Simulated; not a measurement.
## Band-structure calculation of CdS (part 2 of 2)

Continued. System: CdS (R3m, 2 atoms in the cell). Method: DFT, HSE06, plane waves, PAW, no spin polarisation; cutoff 420 eV, 6×6×6 k-mesh, fixed occupations. The structure was built on a prototype by a generator. The geometry comes from this level: r2SCAN (a point of a series of strains). It belongs to a series of runs on one base structure; here: epitaxial_111 strain -2.0%.

Geometry of the input (Å; fractional positions):
```
0.0746  2.9550  2.9550
2.9550  0.0746  2.9550
2.9550  2.9550  0.0746
Cd 0.0028  0.0028  0.0028
S  0.2472  0.2472  0.2472
```

### Output, continued
```
--- Forces (eV/Å), atoms counted from 1 ---
  atom   1  Cd    -0.00441758    -0.00441758    -0.00441758
  atom   2  S      0.00439450     0.00439450     0.00439450
  max |Σ_I F_I| component: 2.31e-5 eV/Å
--- Stress (GPa, compression-positive) ---
        1.583643      -0.695189      -0.695189
       -0.695189       1.583643      -0.695189
       -0.695189      -0.695189       1.583643
  P = ⅓ Tr σ = 1.5836 GPa (15.836 kbar)
--- Band table (eV; the first three rows and the last of 32) ---
  k-point 0: bands = ["-100.0695", "-59.8043", "-59.8043", "-59.7997", "-7.2875", "-2.6425", "-2.6190", "-2.6190", "-2.1457", "-2.1457", "6.1400", "6.3074", "6.3074", "8.3944", "13.6656", "14.1346", "14.1346"]
  k-point 1: bands = ["-100.0695", "-59.8043", "-59.8043", "-59.7997", "-7.1716", "-2.6028", "-2.5825", "-2.5036", "-2.1488", "-2.1447", "4.7656", "5.9362", "6.0924", "9.5343", "13.6483", "14.1130", "14.4259"]
  k-point 2: bands = ["-100.0695", "-59.8045", "-59.8043", "-59.7997", "-6.9419", "-2.5348", "-2.5247", "-2.1426", "-2.1230", "-2.0931", "2.6783", "5.5245", "5.6992", "10.2580", "14.1186", "14.4671", "14.5016"]
  k-point 31: bands = ["-100.0696", "-59.8043", "-59.8043", "-59.7999", "-6.8562", "-2.5017", "-2.5017", "-2.1174", "-2.1174", "-1.7866", "1.4743", "5.5440", "5.5440", "10.6061", "14.6396", "14.6396", "14.7500"]
```

### File bands.tsv
```
# k_distance	band_0	band_1	band_2	band_3	band_4	band_5	band_6	band_7	band_8	band_9	band_10	band_11	band_12	band_13	band_14	band_15	band_16
# fermi_ev = 6.307394
# lock_threshold_ev = 1e-6
# [0, 0, 0] at k_distance = 0.000000
# [-0.5, -0.5, 0] at k_distance = 1.077242
# [-0.375, -0.375, 0.25] at k_distance = 1.453297
# [-0.375, 0, 0.375] at k_distance = 2.115723
# [0, 0, 0.5] at k_distance = 2.778148
# [-0.5, -0.25, 0.25] at k_distance = 3.530259
# levels_relative_to = fermi_ev
# free_energy_ev = -9162.178297
# largest_residual_norms_ev = 1.775e-4 6.130e-5 2.318e-4 5.379e-5 4.402e-4 1.873e-3 1.186e-3 2.003e-3 2.137e-3 1.725e-3 6.422e-4 7.214e-4 7.437e-4 7.688e-4 1.490e-3 1.069e-3 1.509e-3
0.000000	-106.376918	-66.111656	-66.111656	-66.107111	-13.594884	-8.949944	-8.926399	-8.926399	-8.453114	-8.453114	-0.167421	0.000000	0.000000	2.087013	7.358184	7.827182	7.827183
1.077242	-106.376942	-66.111931	-66.111729	-66.107147	-13.006749	-8.695400	-8.598341	-8.588740	-8.369576	-7.948370	-4.255949	-2.159355	-1.943644	4.352960	5.466844	10.402919	12.209575
1.453297	-106.376948	-66.111897	-66.111727	-66.107165	-13.023179	-8.723392	-8.650700	-8.546440	-8.407852	-7.834933	-4.219578	-2.810192	-1.582077	5.365323	6.415774	9.575330	10.320225
2.115723	-106.376923	-66.111999	-66.111671	-66.107129	-13.016558	-8.734719	-8.644064	-8.539567	-8.413535	-7.809596	-4.175557	-2.704470	-1.773812	5.012264	6.766628	9.540099	10.224686
2.778148	-106.376933	-66.111950	-66.111716	-66.107109	-13.137416	-8.817874	-8.813191	-8.428106	-8.407236	-8.014523	-4.691073	-0.972935	-0.791159	3.970296	7.999969	8.042621	8.645070
3.530259	-106.376941	-66.111976	-66.111682	-66.107150	-13.008914	-8.702268	-8.681078	-8.498010	-8.443124	-7.768480	-4.150753	-2.486435	-2.366052	6.281817	6.758519	8.359329	9.090672
```

### File rho_z.tsv
```
# z_ang	rho[e/angstrom^3]
# format = dft-planar-average/11
# lattice	0.074612938	2.955043484	2.955043484
# lattice	2.955043484	0.074612938	2.955043484
# lattice	2.955043484	2.955043484	0.074612938
# sites	2
# site	48	0.016881820	0.016881820	0.016881820
# site	16	1.479293156	1.479293156	1.479293156
0.000000	1.515256e0
0.139324	1.493287e0
0.278649	1.352671e0
0.417973	1.137120e0
0.557297	9.013606e-1
0.696621	6.907396e-1
0.835946	5.299351e-1
0.975270	4.223995e-1
1.114594	3.572263e-1
1.253919	3.183377e-1
1.393243	2.913189e-1
1.532567	2.661738e-1
1.671891	2.377121e-1
1.811216	2.053283e-1
1.950540	1.717611e-1
2.089864	1.407114e-1
2.229189	1.148774e-1
2.368513	9.539619e-2
2.507837	8.235539e-2
2.647161	7.580905e-2
2.786486	7.667143e-2
2.925810	8.746880e-2
3.065134	1.141043e-1
3.204459	1.683876e-1
3.343783	2.675847e-1
3.483107	4.275331e-1
3.622431	6.512902e-1
3.761756	9.197369e-1
3.901080	1.190174e0
4.040404	1.405869e0
```

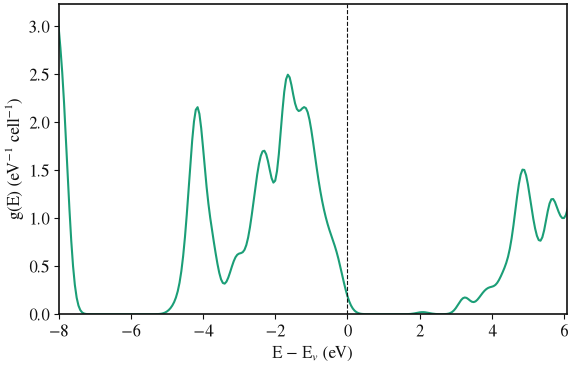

**Figure 1.** Density of states (the curve is built from the levels of the k mesh with Gaussians 0.4 eV wide, which also blur the band edges), with energies from the valence-band top. There is a gap of 2.09 eV on the k-point mesh. Small ripples come from the finite k-point mesh.

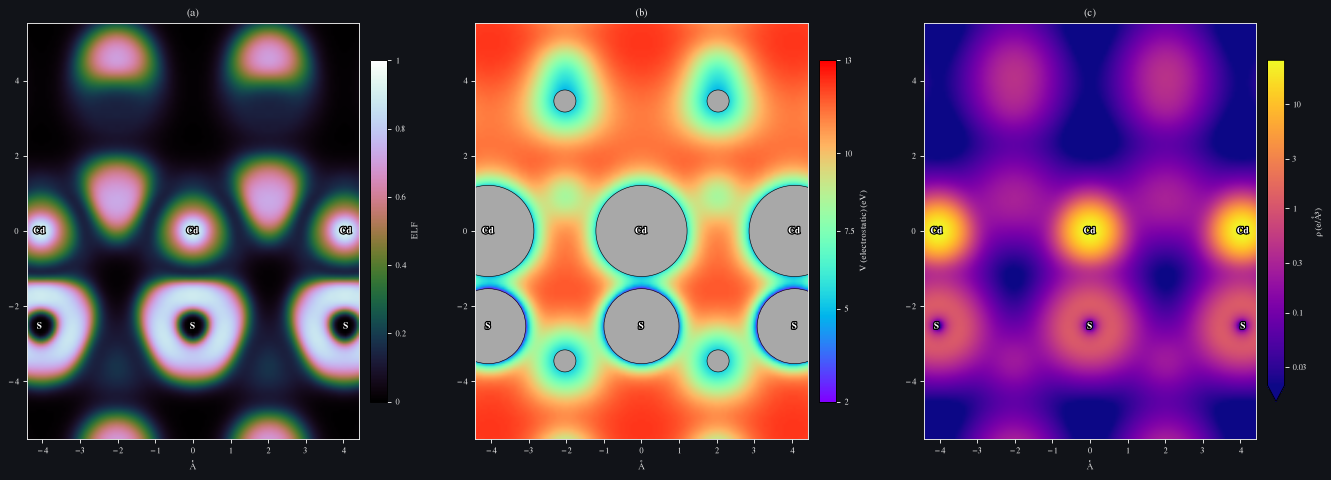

**Figure 2.** (a) ELF; (b) electrostatic potential (local pseudopotential plus Hartree) felt by an electron; (c) valence electron density on the (010) plane of the conventional cell. Grey discs, where drawn, cover atomic cores. The section cuts through Cd and S sites. Cd–S (2.53 Å): ρ is about 0.42 e/Å³ halfway; the ELF is about 0.35 at the midpoint. Away from the nuclei the density in this plane falls to 0.01 e/Å³ at its lowest. The strong features right at Cd lie inside the PAW spheres (semicore, d or f shells) and say nothing about bonding. Outside the cores the potential energy rises away from the atoms and is highest about 2.5 Å from the nearest atoms; outside the discs it spans about 10 eV, and its zero is arbitrary. In a PAW calculation such maps are meaningful between the atoms, not at the nuclei.

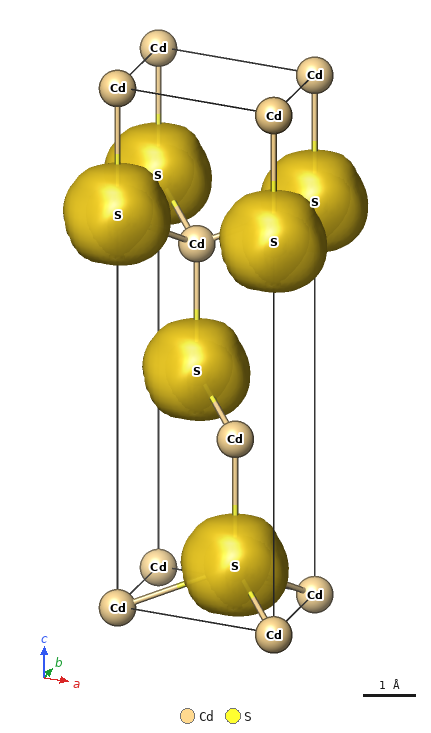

**Figure 3.** Isosurface of the ELF at 0.8 (yellow), seen slightly off an axis. Only the valence region is drawn (cores and ρ < 0.01 e/Å³ removed). Sticks mark near contacts. The outline is the cell set on symmetry axes. Values along some short contacts: Cd–S (2.53 Å): the ELF is about 0.35 at the midpoint.

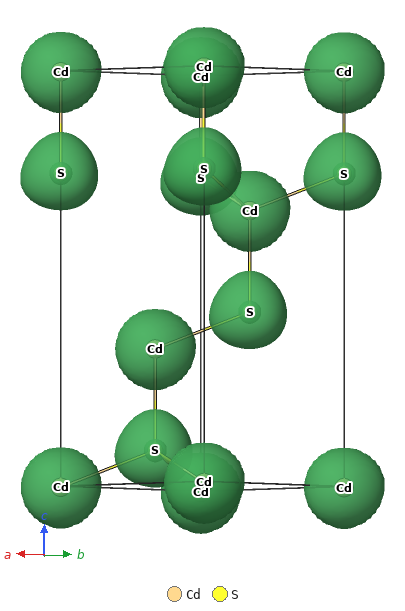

**Figure 4.** Isosurface of the valence charge density (pseudo) at 0.6 e/Å³ (green), seen at an oblique angle. Sticks mark near contacts. The outline is the cell set on symmetry axes. At this value the density breaks into separate islands; it holds about 75 % of the electrons treated as valence (semicore included). It is pinched off along the Cd–S (2.53 Å) contacts. On the grid the lowest density along these lines, outside the cores, is 0.42 e/Å³ (Cd–S, 2.53 Å).

### Summary

- outcome: converged
- space group (tolerance 0.01 Å): R3m (160)
- electrons treated: 26
- free energy: −9162.1783 eV
- Fermi energy: 6.307 eV
- gap on the k-point mesh: 2.09 eV
- pressure: 1.58 GPa
- largest force (length of the vector): 0.008 eV/Å
- wall time: 19 s (CPU time 28 s)
- peak memory: 2.6 GiB

### Remarks

The program warns: the exchange loop's threshold is looser than advised for the stress; the SCF threshold is looser than advised for the printed stress.

Hardware: one NVIDIA H100 GPU, with 2 threads of AMD EPYC 7R13 (Zen 3). The host was shared, and the program was a development build.
